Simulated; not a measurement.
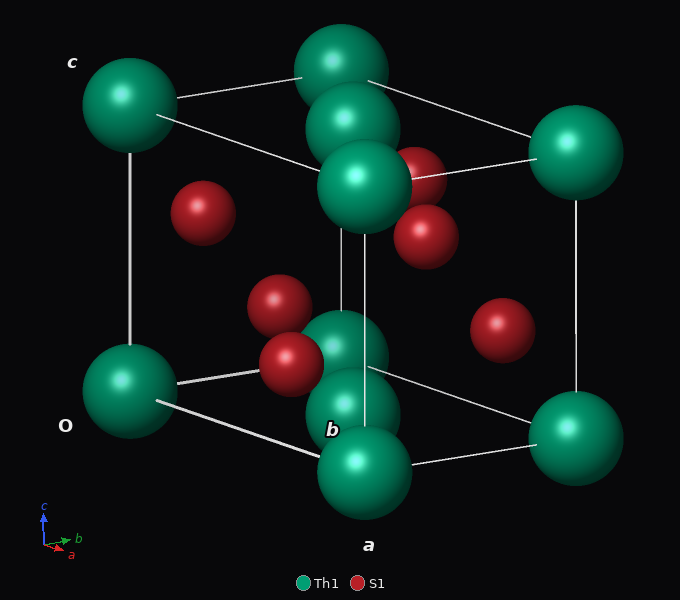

Crystal: ThS₂, the input geometry of an electronic-structure calculation (not necessarily at equilibrium); the starting structure was generated, so it need not be a known form of this composition. One unit cell; atoms that symmetry makes equivalent share a colour (atoms on faces, edges and corners are repeated). Geometry calculated from the standardised cell; symmetry tolerance 0.002 Å.

a = 7.633 Å, b = 4.679 Å, c = 5.382 Å, α = 90.00°, β = 90.04°, γ = 90.00°; space group No. 12, C2/m.

One atom of each site: Th1 (0, 0, 0); S1 (0.688, 0, 0.289).

Q: Give the multiplicity, Wyckoff letter and site symmetry of each site.

A:
| site | Wyckoff | symmetry |
| --- | --- | --- |
| Th1 | 2a | 2/m |
| S1 | 4i | m |

Q: How many free positional parameters does the structure have?

A: 2: Th1 0, S1 2.

Time and hardware: the LDA single point behind this (3 atoms in its input) took 2 s of wall time on 4 threads of Arm Neoverse N1, with a peak memory of 0.4 GiB. The host was shared, and the program was a development build.
